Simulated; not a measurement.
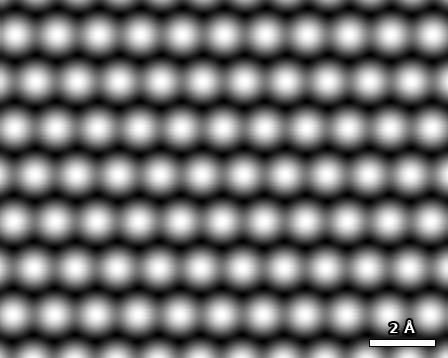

HAADF-like image of W (Fd-3m, No. 227) along [210]. Simulation: incoherent imaging, intensity Z^1.6 per atom, probe width 0.91 Å, thin sample. The probe carries 15 % of its weight in a tail 2.5 times as wide. The display is stretched by a gamma of 0.65; percentages refer to the linear signal. A slight drift was added. Model: the geometry given to an electronic-structure calculation, possibly off equilibrium; the starting structure was generated, so it need not be a known form of this composition.

> Interpret the image.

The columns repeat on a centred rectangular net of 1.30 × 2.92 Å (plane group c2mm). All columns are alike (W). The shortest distance between visible columns is 1.30 Å in projection. Along the beam the structure repeats every 13.04 Å (by the cell; the image doesn't show it).

Run time: the run behind this (2 atoms in its input) took 4.9 s (wall time) on one thread of Intel Xeon Platinum 8259CL (Skylake/Cascade Lake). The host was shared with other jobs. The program was a development build.
